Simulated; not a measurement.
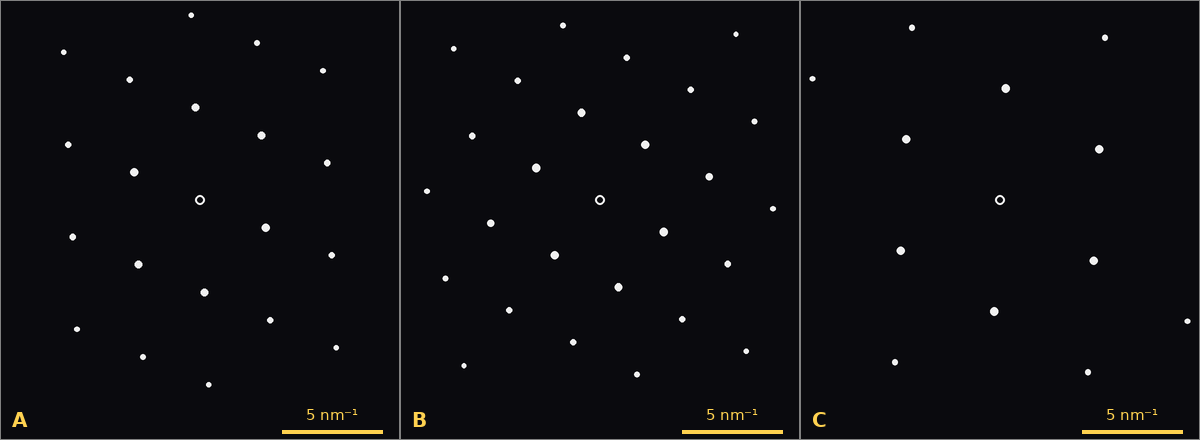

Kinematic zone-axis patterns, calculated for 300 keV electrons with B = 0.5 Å².

All three come from Hg, space group R-3m (No. 166), a = 3.58 Å, c = 6.49 Å (hexagonal axes). Structure: coordinates from a relaxation with DFT PBEsol, scalar-relativistic, plane waves, PAW; the starting structure was generated, so it need not be a known form of this composition.

> Assign the zone axes [001], [100], [211] to A, B and C.

A is [100]: oblique net of 0 1 -1 at d = 2.80 Å and 0 1 2 at d = 2.24 Å, at 69.3°. B is [211]: centred rectangular net of 0 1 -1 at d = 2.80 Å and -1 1 1 at d = 2.80 Å, at 77.2°. C is [001]: hexagonal net of 2 -1 0 at d = 1.79 Å and 1 1 0 at d = 1.79 Å, at 60.0°.

Cost: the PBEsol cell relaxation behind this took 62 s of wall time on one thread (processor not recorded). The program was a development build.
